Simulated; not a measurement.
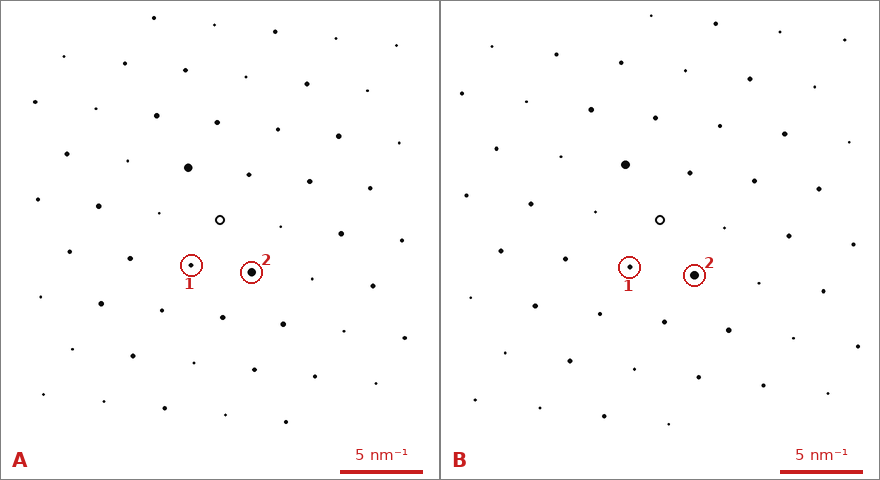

Kinematic electron diffraction patterns (120 kV, B = 0.5 Å², same scale) along [111] of the run's own cell, for the start and the end of one relaxation of RuS2 with DFT PBEsol, scalar-relativistic, plane waves, PAW. k mesh 10×10×6. The start is a generated model structure, and the relaxation ends in the nearest stationary point of its symmetry, not necessarily the ground state. Spot 1 is -1 1 0 and spot 2 is -1 0 1 in both.

Start structure:

```yaml
crystal:
  lattice:
    - [3.49801, 0.00000, 0.00000]
    - [-1.74901, 3.02937, 0.00000]
    - [0.00000, 0.00000, 5.64302]
  atoms:
    - { symbol: Ru, position: [0.00000, 0.00000, 0.00000] }
    - { symbol: S, position: [0.33333, 0.66667, 0.25200] }
    - { symbol: S, position: [0.66667, 0.33333, 0.74800] }
```

Which pattern belongs to the start structure, and which to the relaxed one?

A is the start: its cell gives d(1) = 3.029 Å, d(2) = 2.669 Å and an angle of 63.9°. B is the relaxed structure, with d(1) = 2.919 Å (-3.6 %), d(2) = 2.506 Å (-6.1 %) and 64.6°.

Summarise the relaxation behind the change.

The volume changed by -19.6 % to 16.03 Å³ an atom; with the mean shift removed, the atoms moved by up to 0.09 Å relative to the cell; the space group stayed P-3m1 (No. 164); the free energy fell by 170 meV an atom. Relaxed cell: a = 3.371 Å, b = 3.371 Å, c = 4.887 Å, α = 90.00°, β = 90.00°, γ = 120.00°.

Cost: the PBEsol cell relaxation behind this (3 atoms in its input) took 59 s on 4 threads of Arm Neoverse N1. The command was `dft run input.yaml --threads 4 --pin off --max-ram 4096MiB --backend cpu --events-out ev --progress --plain --runs-dir out`. The host was shared, so the time is rough. The program was a development build.
